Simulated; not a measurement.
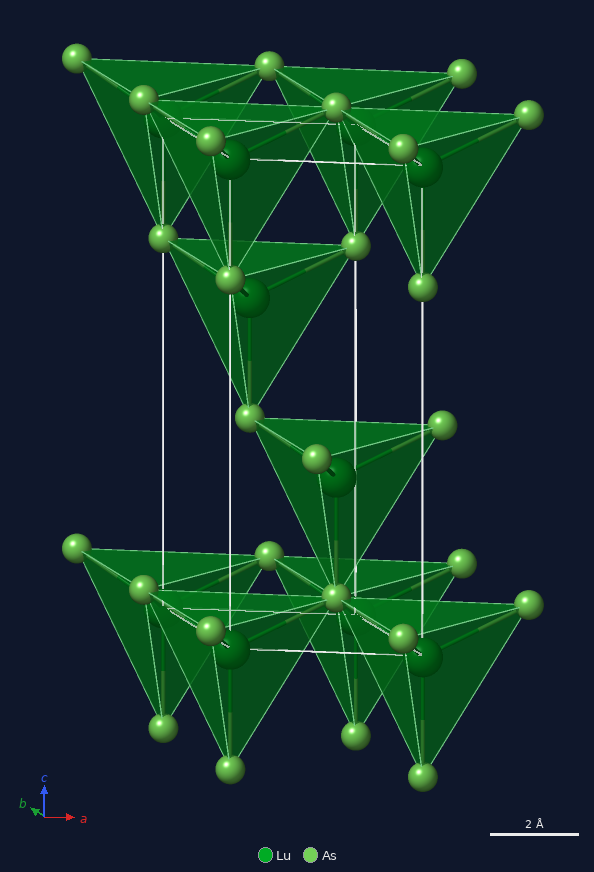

Drawn in the polyhedral manner and seen slightly off an axis. The conventional unit cell is drawn as a box. Some atoms of the next cells are drawn as well.

LuAs, space group R3m (No. 160), a = 4.462 Å, b = 4.462 Å, c = 11.477 Å, α = 90.00°, β = 90.00°, γ = 120.00°. Starting structure: a structure type filled with these elements by a generator (whether the compound takes this form wasn't checked). The cell was then strained or its atoms displaced on purpose. It was run through an electronic-structure code as a DFT input.

This one geometry was computed with an electronic-structure code (DFT, plane waves, PAW) at three levels of theory: PBE, HSE06 and r2SCAN. It was relaxed with r2SCAN and then strained.

How does the band gap change with the level of theory?

PBE: a gap of 1.61 eV, direct; r2SCAN: a gap of 1.94 eV, direct; HSE06: a gap of 2.32 eV, direct.

Collect the results in a table.

| level | cutoff (eV) | k-mesh of the run's cell | gap (eV) | pressure (GPa) |
| --- | --- | --- | --- | --- |
| PBE | 420 | 8×8×8 | 1.61 | -1.5 |
| HSE06 | 420 | 6×6×6 | 2.32 | -1.6 |
| r2SCAN | 500 | 8×8×8 | 1.94 | -2.6 |

Gaps are taken on the k-mesh, the band path or extra points of each run.

Wall times with 2 atoms in the input: PBE single point, 4.4 s; r2SCAN single point, 8.4 s; HSE06 single point, 79 s. They ran on 4 threads of Arm Neoverse V2. Launch command: `dft run input.yaml --threads 4 --pin off --max-ram 4608MiB --backend cpu --events-out ev --progress --plain --runs-dir out`. This isn't a like-for-like benchmark. The hosts were shared, and the program was a development build.
